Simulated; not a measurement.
System: Te2Mo (slab).

Input

```
crystal:
  lattice:
    - [3.4444289666, 0.0, 0.0]
    - [-1.7222144833, 2.9829629866, 0.0]
    - [0.0, 0.0, 25.010613376]
  atoms:
    - { symbol: Mo, position: [0.0, 0.0, 0.2549028383] }
    - { symbol: Te, position: [0.3333333333, 0.6666666667, 0.3300005667] }
    - { symbol: Te, position: [0.6666666667, 0.3333333333, 0.1799236161] }
    - { symbol: Mo, position: [-0.3333333333, 0.5, 0.5601064663] }
    - { symbol: Te, position: [0.0, 1.1666666667, 0.6350847104] }
    - { symbol: Te, position: [0.3333333333, 0.8333333333, 0.4850090637] }
basis:
  ecutwfc: 420
kpoints:
  mp_grid: { grid: [12, 12, 1] }
hamiltonian:
  xc: pbe
  pseudopotentials: { kind: paw, paw: { folder: soft_1 } }
  dispersion: d3bj
scf:
  occupations: { method: gaussian, width: 0.1 }
output:
  forces: true
  eigenvalues: true
  write_density: true
  write_potential: true
  elf: true
  volumetric_format: npy
relax:
  adjacent_minimum: "off"
  f_tol: 0.003
  max_steps: 20
  constraints: [{ site: 2 }, { sites: [0, 1, 3, 4, 5], fix: xy }]
efield:
  axis: 3
  dipole_correction: true
  ramp_width: 0.04
```

Run with:

```sh
dft run input.yaml --threads 1 --pin off --max-ram 3072MiB --backend cpu --events-out ev --progress --plain --runs-dir out
```

The fields are those of the run's last geometry, not of the input's.

A point of a scan over the structure, not its minimum; computed without spin polarisation; PAW files of the earlier set (soft_1).

Theory: DFT PBE+D3(BJ), scalar-relativistic, plane waves, PAW.

What can the converged valence pseudo-density and electron localisation function tell about the bonding?

Answer. Te–Mo (2.74 Å): ρ is about 0.42 e/Å³ halfway; the ELF is about 0.45 at the midpoint.

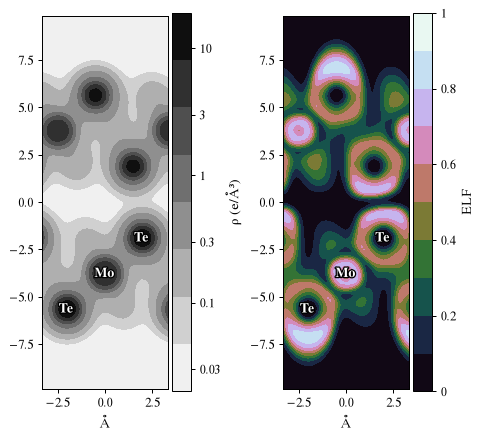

Computed valence pseudo-density and electron localisation function on the (110) plane of the calculation cell, a cut from vacuum to vacuum, in this order. Atoms just off the plane (Mo, 0.3 Å away and Te, 0.3 Å away) can leave unmarked features too.

The density is the valence pseudo-density of a PAW calculation; it isn't the true density close to the nuclei.

The PBE+D3(BJ) relaxation behind this (6 atoms in its input) took 7.9 min of wall time on one thread of Arm Neoverse V2, with a peak memory of 0.94 GiB. The host was shared with other jobs. The program was a development build.
